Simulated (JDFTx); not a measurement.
## CuO: geometry relaxation (part 1 of 2)

- system: CuO (2 atoms in the cell)
- method: Kohn-Sham DFT of a periodic cell, TPSS, SG15-PBE-1.2, no spin polarisation (JDFTx 1.7.0 (patched build))

The structure was built on a prototype by a generator; it need not be a known phase.

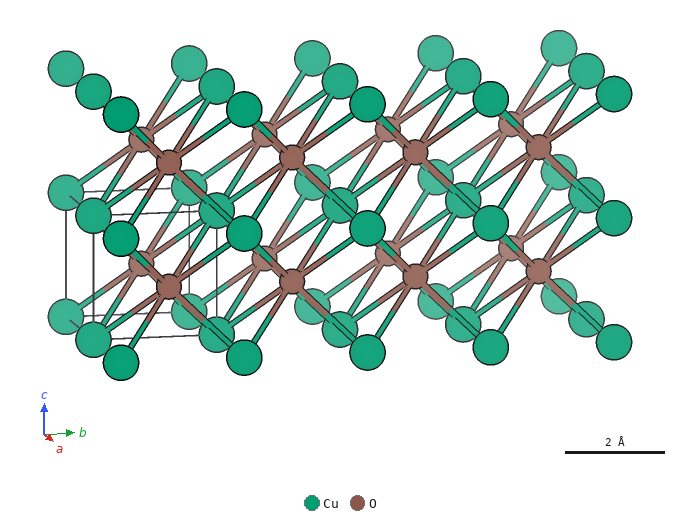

Figure 1. The structure as given in the input (ball-and-stick view of the cell of the calculation, repeated 2 × 4 × 2, seen slightly off an axis). An atom can appear more than once, as a periodic image. Near neighbours in the periodic cell (some may lie outside the picture): Cu has 8 O at 2.21 Å; O has 8 Cu at 2.21 Å.

**Key numbers**

| quantity | value |
| --- | --- |
| outcome | converged |
| space group (tolerance 0.01 Å) | Pm-3m (221) |
| electrons treated | 25 |
| free energy | −5399.5844 eV |
| Fermi energy | 14.693 eV |
| gap on the k-point mesh | none (metallic) |
| pressure | 0.00 GPa |
| final volume | 17.70 Å³ |
| largest force (length of the vector) at the end | under 0.001 eV/Å |
| final cell | a = 2.606 Å, b = 2.606 Å, c = 2.606 Å, α = 90.00°, β = 90.00°, γ = 90.00° |
| hardware | 1 thread of Intel Xeon (Granite Rapids), 128 GiB of memory available, shared host |

**Notes**

Points of doubt noted for this run: coarse mesh; metagga forces on grid. The run has no spin polarisation, so a magnetic state may lie lower. The k-point mesh is coarse for a cell of this size, so the results may not be converged.

**The input**
```
lattice \
    4.8236215721     0.0000000000     0.0000000000 \
    0.0000000000     4.8236215721     0.0000000000 \
    0.0000000000     0.0000000000     4.8236215721
coords-type Cartesian
ion Cu     0.0000000000     0.0000000000     0.0000000000 1
ion O      2.4118107861     2.4118107861     2.4118107861 1

ion-species pseudo/Cu.upf
ion-species pseudo/O.upf
elec-cutoff 50 400
elec-ex-corr mgga-TPSS
kpoint-folding 5 5 5
elec-smearing Fermi 0.0018374661
elec-n-bands 19
electronic-SCF nIterations 100 energyDiffThreshold 1e-09
electronic-minimize nIterations 30 energyDiffThreshold 1e-7
forces-output-coords Cartesian
lattice-minimize nIterations 40 energyDiffThreshold 1e-6

dump-name run.$VAR
dump End Ecomponents EigStats BandEigs Kpoints Forces Stress ElecDensity KEdensity
```

Launched with:
```bash
jdftx -c 1 -i CuO.in -o CuO.out
```

**The program's output**
```
*************** JDFTx 1.7.0 (patched build) ***************

Input parsed successfully to the following command list (including defaults):
[... the input with its defaults ...]

---------- Setting up symmetries ----------

Found 48 point-group symmetries of the bravais lattice
Found 48 space-group symmetries with basis
Applied RMS atom displacement 4.33008e-11 bohrs to make symmetries exact.

---------- Initializing the Grid ----------
R =
[      4.82362            0            0  ]
[            0      4.82362            0  ]
[            0            0      4.82362  ]
unit cell volume = 112.233
G =
[    1.30259          0          0  ]
[          0    1.30259          0  ]
[          0          0    1.30259  ]
Minimum fftbox size, Smin = [  44  44  44  ]
Chosen fftbox size, S = [  48  48  48  ]

---------- Initializing tighter grid for wavefunction operations ----------
R =
[      4.82362            0            0  ]
[            0      4.82362            0  ]
[            0            0      4.82362  ]
unit cell volume = 112.233
G =
[    1.30259          0          0  ]
[          0    1.30259          0  ]
[          0          0    1.30259  ]
Minimum fftbox size, Smin = [  32  32  32  ]
Chosen fftbox size, S = [  32  32  32  ]

---------- Exchange Correlation functional ----------
Initalized TPSS mGGA exchange.
Initalized TPSS mGGA correlation.

---------- Setting up pseudopotentials ----------
Width of ionic core gaussian charges (only for fluid interactions / plotting) set to 0

Reading pseudopotential file 'pseudo/Cu.upf':
  'Cu' pseudopotential, 'PBE' functional
  Generated using ONCVPSP code by D. R. Hamann
  19 valence electrons, 0 orbitals, 6 projectors, 602 radial grid points, with lMax = 2
  Core radius for overlap checks: 1.69 bohrs.

Reading pseudopotential file 'pseudo/O.upf':
  'O' pseudopotential, 'PBE' functional
  Generated using ONCVPSP code by D. R. Hamann
  6 valence electrons, 0 orbitals, 4 projectors, 602 radial grid points, with lMax = 1
  Core radius for overlap checks: 1.29 bohrs.

Initialized 2 species with 2 total atoms.

Folded 1 k-points by 5x5x5 to 125 k-points.

---------- Setting up k-points, bands, fillings ----------
Reduced to 10 k-points under symmetry.
Computing the number of bands and number of electrons
Calculating initial fillings.
nElectrons:  25.000000   nBands: 19   nStates: 10

----- Setting up reduced wavefunction bases (one per k-point) -----
average nbasis = 1895.496 , ideal nbasis = 1895.260

---------- Setting up ewald sum ----------
Optimum gaussian width for ewald sums = 1.714398 bohr.
Real space sum over 1331 unit cells with max indices [  5  5  5  ]
Reciprocal space sum over 2197 terms with max indices [  6  6  6  ]

---------- Allocating electronic variables ----------
Initializing wave functions:  (No orbitals for LCAO)  bandwidth-limited random numbers

--------- Lattice Minimization ---------

Setting the auxilliary hamiltonian equal to the subspace hamiltonian.

-------- Electronic minimization -----------
Will mix electronic and kinetic density at each iteration.
	FillingsUpdate:  mu: +2.011728808  nElectrons: 25.000000
	FillingsUpdate:  mu: +0.065778489  nElectrons: 25.000000
SCF: Cycle:  0   F: -172.279414333919618   dF: -5.658e+01   |Residual|: 3.148e+01   |deigs|: 4.308e+00
	FillingsUpdate:  mu: +0.168476703  nElectrons: 25.000000
SCF: Cycle:  1   F: -187.989935606673328   dF: -1.571e+01   |Residual|: 3.850e+01   |deigs|: 1.490e+00
	FillingsUpdate:  mu: -0.362066071  nElectrons: 25.000000
SCF: Cycle:  2   F: -151.696926062583941   dF: +3.629e+01   |Residual|: 8.198e+01   |deigs|: 1.549e+00
	FillingsUpdate:  mu: +0.785726008  nElectrons: 25.000000
SCF: Cycle:  3   F: -195.056260780167236   dF: -4.336e+01   |Residual|: 1.743e+01   |deigs|: 3.534e+00
	FillingsUpdate:  mu: +0.950786700  nElectrons: 25.000000
SCF: Cycle:  4   F: -197.320628848737158   dF: -2.264e+00   |Residual|: 1.040e+01   |deigs|: 8.143e-01
	FillingsUpdate:  mu: +0.699792015  nElectrons: 25.000000
SCF: Cycle:  5   F: -198.190631687779529   dF: -8.700e-01   |Residual|: 2.441e+00   |deigs|: 2.825e-01
	FillingsUpdate:  mu: +0.927822060  nElectrons: 25.000000
SCF: Cycle:  6   F: -194.106311730715134   dF: +4.084e+00   |Residual|: 1.367e+01   |deigs|: 2.742e-01
	FillingsUpdate:  mu: +0.818544081  nElectrons: 25.000000
SCF: Cycle:  7   F: -196.391340461798080   dF: -2.285e+00   |Residual|: 9.064e+00   |deigs|: 1.029e-01
	FillingsUpdate:  mu: +0.632748695  nElectrons: 25.000000
SCF: Cycle:  8   F: -198.396772576606764   dF: -2.005e+00   |Residual|: 1.059e+00   |deigs|: 1.988e-01
	FillingsUpdate:  mu: +0.601345975  nElectrons: 25.000000
SCF: Cycle:  9   F: -198.423377597366539   dF: -2.661e-02   |Residual|: 6.099e-01   |deigs|: 1.994e-02
	FillingsUpdate:  mu: +0.601206567  nElectrons: 25.000000
SCF: Cycle: 10   F: -198.406474892024335   dF: +1.690e-02   |Residual|: 7.119e-01   |deigs|: 7.202e-03
	FillingsUpdate:  mu: +0.599368710  nElectrons: 25.000000
SCF: Cycle: 11   F: -198.426935354691807   dF: -2.046e-02   |Residual|: 2.989e-01   |deigs|: 9.018e-03
	FillingsUpdate:  mu: +0.592952898  nElectrons: 25.000000
SCF: Cycle: 12   F: -198.428439016380906   dF: -1.504e-03   |Residual|: 3.161e-01   |deigs|: 5.589e-03
	FillingsUpdate:  mu: +0.588950598  nElectrons: 25.000000
SCF: Cycle: 13   F: -198.429322393309434   dF: -8.834e-04   |Residual|: 2.084e-01   |deigs|: 5.406e-03
	FillingsUpdate:  mu: +0.597351834  nElectrons: 25.000000
SCF: Cycle: 14   F: -198.423468545047626   dF: +5.854e-03   |Residual|: 3.078e-01   |deigs|: 1.165e-02
	FillingsUpdate:  mu: +0.593705159  nElectrons: 25.000000
SCF: Cycle: 15   F: -198.429378686488349   dF: -5.910e-03   |Residual|: 5.718e-02   |deigs|: 8.646e-03
	FillingsUpdate:  mu: +0.593472023  nElectrons: 25.000000
SCF: Cycle: 16   F: -198.429417928083808   dF: -3.924e-05   |Residual|: 2.742e-02   |deigs|: 6.261e-04
	FillingsUpdate:  mu: +0.592624356  nElectrons: 25.000000
SCF: Cycle: 17   F: -198.429351965776249   dF: +6.596e-05   |Residual|: 4.484e-02   |deigs|: 1.560e-03
	FillingsUpdate:  mu: +0.592414806  nElectrons: 25.000000
SCF: Cycle: 18   F: -198.429443523448867   dF: -9.156e-05   |Residual|: 3.219e-03   |deigs|: 6.716e-04
	FillingsUpdate:  mu: +0.592369365  nElectrons: 25.000000
SCF: Cycle: 19   F: -198.429443644318326   dF: -1.209e-07   |Residual|: 3.982e-03   |deigs|: 9.945e-05
	FillingsUpdate:  mu: +0.592382788  nElectrons: 25.000000
SCF: Cycle: 20   F: -198.429443892629479   dF: -2.483e-07   |Residual|: 5.241e-04   |deigs|: 4.981e-05
	FillingsUpdate:  mu: +0.592400939  nElectrons: 25.000000
SCF: Cycle: 21   F: -198.429443894994478   dF: -2.365e-09   |Residual|: 3.854e-04   |deigs|: 2.398e-05
	FillingsUpdate:  mu: +0.592392283  nElectrons: 25.000000
SCF: Cycle: 22   F: -198.429443902076940   dF: -7.082e-09   |Residual|: 8.424e-05   |deigs|: 1.357e-05
	FillingsUpdate:  mu: +0.592392288  nElectrons: 25.000000
SCF: Cycle: 23   F: -198.429443902364341   dF: -2.874e-10   |Residual|: 5.209e-05   |deigs|: 1.034e-06
	FillingsUpdate:  mu: +0.592393391  nElectrons: 25.000000
SCF: Cycle: 24   F: -198.429443902347799   dF: +1.654e-11   |Residual|: 5.203e-05   |deigs|: 1.314e-06
	FillingsUpdate:  mu: +0.592392220  nElectrons: 25.000000
SCF: Cycle: 25   F: -198.429443902425959   dF: -7.816e-11   |Residual|: 1.043e-05   |deigs|: 1.606e-06
	FillingsUpdate:  mu: +0.592392155  nElectrons: 25.000000
SCF: Cycle: 26   F: -198.429443902429625   dF: -3.666e-12   |Residual|: 5.729e-06   |deigs|: 7.727e-08
SCF: Converged (|Delta E|<1.000000e-09 for 2 iters).

Setting wave functions to eigenvectors of Hamiltonian
# Lattice vectors:
R =
[      4.82362            0            0  ]
[            0      4.82362            0  ]
[            0            0      4.82362  ]
unit cell volume = 112.233

# Strain tensor in Cartesian coordinates:
[            0            0            0  ]
[            0            0            0  ]
[            0            0            0  ]

# Stress tensor in Cartesian coordinates [Eh/a0^3]:
[ -0.000477932            0            0  ]
[            0 -0.000477932            0  ]
[            0            0 -0.000477932  ]

# Ionic positions in cartesian coordinates:
ion Cu   0.000000000025000   0.000000000025000   0.000000000025000 1
ion O   2.411810786075000   2.411810786075000   2.411810786075000 1

# Forces in Cartesian coordinates:
force Cu  -0.000000000000000  -0.000000000000000  -0.000000000000000 1
force O   0.000000000000000  -0.000000000000000  -0.000000000000000 1

# Energy components:
   Eewald =     -135.7121906176197967
       EH =       57.2964819782020669
     Eloc =     -131.2744033285164562
      Enl =      -62.8086839677163482
      Exc =      -20.8853231847272056
       KE =       94.9560828568077540
-------------------------------------
     Etot =     -198.4280362635699362
       TS =        0.0014076388596763
-------------------------------------
        F =     -198.4294439024296253

LatticeMinimize: Iter:   0  F: -198.429443902429625  |grad|_K:  1.926e-02

-------- Electronic minimization -----------
Will mix electronic and kinetic density at each iteration.
	FillingsUpdate:  mu: +0.592392155  nElectrons: 25.000000
	FillingsUpdate:  mu: +0.577672140  nElectrons: 25.000000
SCF: Cycle:  0   F: -198.425357748538204   dF: +2.924e-03   |Residual|: 6.985e-01   |deigs|: 8.322e-05
	FillingsUpdate:  mu: +0.588649874  nElectrons: 25.000000
SCF: Cycle:  1   F: -198.423955649920572   dF: +1.402e-03   |Residual|: 3.678e-01   |deigs|: 1.884e-02
	FillingsUpdate:  mu: +0.586275050  nElectrons: 25.000000
SCF: Cycle:  2   F: -198.428324277964151   dF: -4.369e-03   |Residual|: 2.317e-01   |deigs|: 1.064e-02
	FillingsUpdate:  mu: +0.586638912  nElectrons: 25.000000
SCF: Cycle:  3   F: -198.429790436772919   dF: -1.466e-03   |Residual|: 2.412e-02   |deigs|: 3.273e-03
	FillingsUpdate:  mu: +0.586406609  nElectrons: 25.000000
SCF: Cycle:  4   F: -198.429779632746659   dF: +1.080e-05   |Residual|: 1.923e-02   |deigs|: 3.499e-04
	FillingsUpdate:  mu: +0.586428963  nElectrons: 25.000000
SCF: Cycle:  5   F: -198.429790091019242   dF: -1.046e-05   |Residual|: 8.731e-03   |deigs|: 1.661e-04
	FillingsUpdate:  mu: +0.586407347  nElectrons: 25.000000
SCF: Cycle:  6   F: -198.429792132789203   dF: -2.042e-06   |Residual|: 4.037e-03   |deigs|: 7.512e-05
	FillingsUpdate:  mu: +0.586416046  nElectrons: 25.000000
SCF: Cycle:  7   F: -198.429792238227719   dF: -1.054e-07   |Residual|: 4.704e-04   |deigs|: 3.141e-05
	FillingsUpdate:  mu: +0.586411182  nElectrons: 25.000000
SCF: Cycle:  8   F: -198.429792247994300   dF: -9.767e-09   |Residual|: 1.443e-04   |deigs|: 5.719e-06
	FillingsUpdate:  mu: +0.586415127  nElectrons: 25.000000
SCF: Cycle:  9   F: -198.429792251140526   dF: -3.146e-09   |Residual|: 3.199e-04   |deigs|: 4.811e-06
	FillingsUpdate:  mu: +0.586413414  nElectrons: 25.000000
SCF: Cycle: 10   F: -198.429792251656238   dF: -5.157e-10   |Residual|: 1.930e-04   |deigs|: 2.336e-06
	FillingsUpdate:  mu: +0.586412299  nElectrons: 25.000000
SCF: Cycle: 11   F: -198.429792251884322   dF: -2.281e-10   |Residual|: 5.130e-05   |deigs|: 1.915e-06
SCF: Converged (|Delta E|<1.000000e-09 for 2 iters).

Setting wave functions to eigenvectors of Hamiltonian
# Lattice vectors:
R =
[      4.83474            0            0  ]
[            0      4.83474            0  ]
[            0            0      4.83474  ]
unit cell volume = 113.011

# Strain tensor in Cartesian coordinates:
[   0.00230536            0            0  ]
[            0   0.00230536            0  ]
[            0            0   0.00230536  ]

# Stress tensor in Cartesian coordinates [Eh/a0^3]:
[  -0.00041815            0            0  ]
[            0  -0.00041815            0  ]
[            0            0  -0.00041815  ]

# Ionic positions in cartesian coordinates:
ion Cu   0.000000000025057   0.000000000025057   0.000000000025057 1
ion O   2.417370880058197   2.417370880058197   2.417370880058197 1

# Forces in Cartesian coordinates:
force Cu  -0.000000000000000  -0.000000000000000  -0.000000000000000 1
force O  -0.000000000000000  -0.000000000000000  -0.000000000000000 1

# Energy components:
   Eewald =     -135.4000446656993688
       EH =       57.4824310906229243
     Eloc =     -131.7653740726614444
      Enl =      -62.8067306343487743
      Exc =      -20.8807413980708390
       KE =       94.9420805731307524
-------------------------------------
     Etot =     -198.4283791070267284
       TS =        0.0014131448575817
-------------------------------------
        F =     -198.4297922518843222

LatticeMinimize: Iter:   1  F: -198.429792251884322  |grad|_K:  1.697e-02  alpha:  1.000e+00  linmin: -1.000e+00
```
